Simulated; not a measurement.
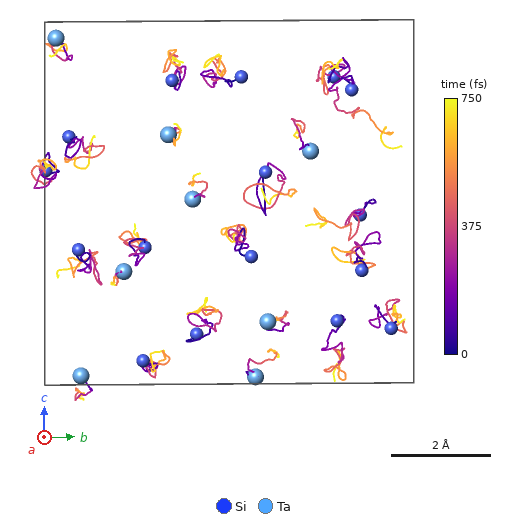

A Born-Oppenheimer molecular dynamics run of an amorphous cell of composition TaSi2 (24 atoms in the cell), 750 fs long. It starts from the last geometry of an earlier run, with fresh velocities. Lines trace each atom's path, coloured by time; spheres stand at the starting positions. Seen along the a axis in the simulation cell.

All numbers below come from an electronic-structure code, DFT PBE, scalar-relativistic, plane waves, PAW. Run with plane-wave cutoff 420 eV; k-point mesh 1 × 1 × 1; Fermi-Dirac smearing 0.111 eV; set temperature 1290 K; time step 3 fs.

Question: How do the atoms move?

Answer: In the second half of the run the atoms are, in the root-mean-square, this far from where they began (common drift taken out): Si 0.72 Å, Ta 0.42 Å. Against the typical shortest distance between atoms in the first frame, about 2.4 Å these are large excursions, but over 750 fs one can't yet tell strong vibration from the start of diffusion. Bond changes: 2 Si–Si contacts open and close in turn; 16 Si–Si bonds break between 105 fs and 738 fs; 14 Si–Si bonds form between 201 fs and 660 fs. The mean temperature in the second half is 1319 K (standard deviation 174 K). The potential energy still changes at the end, so equilibrium isn't shown. The potential energy in the second half lies on average 92.6 meV per atom below the first frame. The mean pressure there is −2.6 GPa.

Limits of the set-up: the periodic images lie only 7.2 Å apart, so the values are limited by the cell's size.

Timing: the PBE dynamics run behind this (24 atoms in its input) took 2.9 min (wall time) on 2 threads of AMD EPYC 9R45 (Zen 5), with a peak memory of 0.67 GiB. The command was `dft run input.yaml --threads 2 --pin off --max-ram 5120MiB --backend cpu --events-out ev --progress --plain --runs-dir out`. The host was shared with other jobs. The program was a development build.
